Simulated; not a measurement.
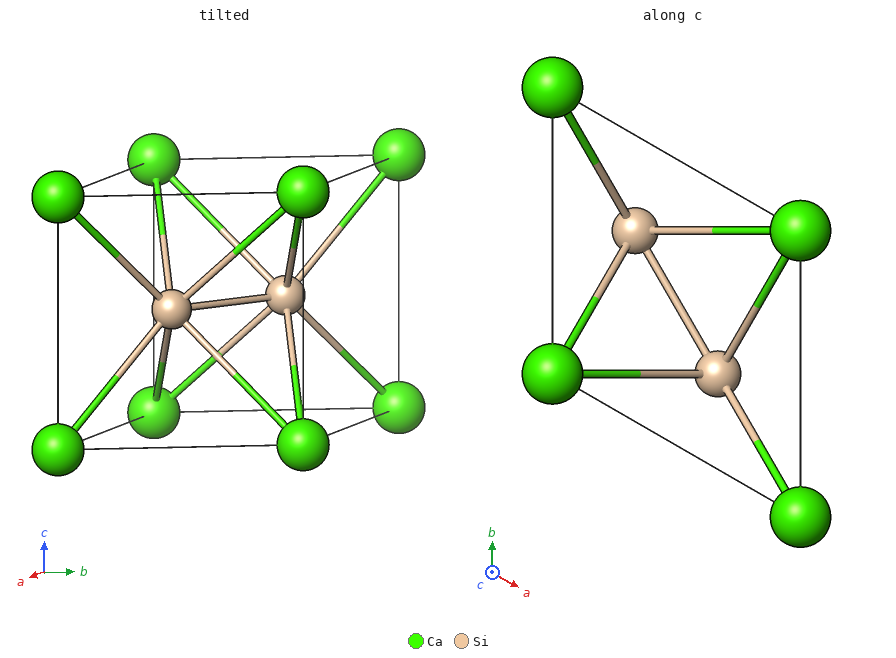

A ball-and-stick rendering, viewed slightly off an axis and along the c axis. The frame is the conventional unit cell; atoms at its boundary are shown with their periodic copies.

CaSi2, AlB₂ type, space group P6/mmm (No. 191), a = 4.092 Å, b = 4.092 Å, c = 4.245 Å, α = 90.00°, β = 90.00°, γ = 120.00°. It derives from a structure type filled with these elements by a generator (whether the compound takes this form wasn't checked). Earlier steps of the study, as a rule a relaxation of our own, may have changed the cell and positions, so they can lie some per cent off the listed ones. It was run through an electronic-structure code as a DFT input.

This one geometry was computed with an electronic-structure code (DFT, plane waves, PAW) at five levels of theory: PBE, PBEsol, r2SCAN, PBE with spin-orbit coupling and LDA.

> Which level gives the highest pressure at this volume, and what does that say about its equilibrium volume?

Highest: PBE (0.0 GPa) and PBE with spin-orbit coupling (0.0 GPa), which points to the largest equilibrium volume. Lowest, with the smallest volume: LDA (-4.0 GPa). Levels within 0.5 GPa of each other can't be told apart.

> How does the band gap change with the level of theory?

All levels give a metal.

> Collect the results in a table.

| level | cutoff (eV) | k-mesh of the run's cell | gap (eV) | pressure (GPa) |
| --- | --- | --- | --- | --- |
| PBE | 420 | 10×10×8 | metal | 0.0 |
| PBEsol | 420 | 10×10×8 | metal | -2.1 |
| r2SCAN | 500 | 10×10×8 | metal | -0.8 |
| PBE with spin-orbit coupling | 420 | 10×10×8 | metal | 0.0 |
| LDA | 420 | 10×10×8 | metal | -4.0 |

Gaps are taken on the k-mesh or band path of each run.

Wall-clock times with 3 atoms in the input: PBEsol single point, 1.9 s; LDA single point, 2 s; r2SCAN single point, 5.4 s; PBE single point, 12 s; PBE single point with spin-orbit coupling, 13 s. They ran on 2 threads of Arm Neoverse V2. Launch command: `dft run input.yaml --threads 2 --pin off --max-ram 2662MiB --backend cpu --events-out ev --progress --plain --runs-dir out`. This isn't a like-for-like benchmark. The hosts were shared, and the program was a development build.
